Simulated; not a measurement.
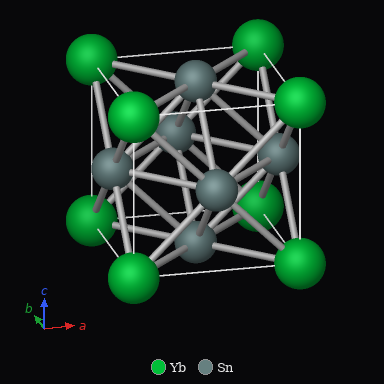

An orthographic ball-and-stick view of the structure, from a general direction. The edges of the conventional unit cell are marked.

YbSn3, space group Pm-3m (No. 221), a = 4.68 Å, b = 4.68 Å, c = 4.68 Å, α = 90.00°, β = 90.00°, γ = 90.00°.

All computed values are from DFT PBEsol, scalar-relativistic, plane waves, PAW. Settings: wavefunction cutoff 420 eV, k-grid 8×8×8, Gaussian smearing of 0.05 eV, no spin polarisation (a spin-restricted run, not always the ground state).

> Classify it as metallic or gapped, with the value.

A metal: bands cross the Fermi level.

> Would the cell expand or shrink if it could?

The computed pressure is -1.7 GPa (stretched: it would shrink).

The cell started as a structure type known for this compound. Earlier steps of the study, as a rule a relaxation of our own, may have changed the cell and positions, so they can lie some per cent off the listed ones. It was run through an electronic-structure code as a DFT input.

The PBEsol single point behind this (4 atoms in its input) took 2.5 s of wall time on 4 threads of Arm Neoverse V1, with a peak memory of 0.48 GiB. The host was shared with other jobs. The program was a development build.
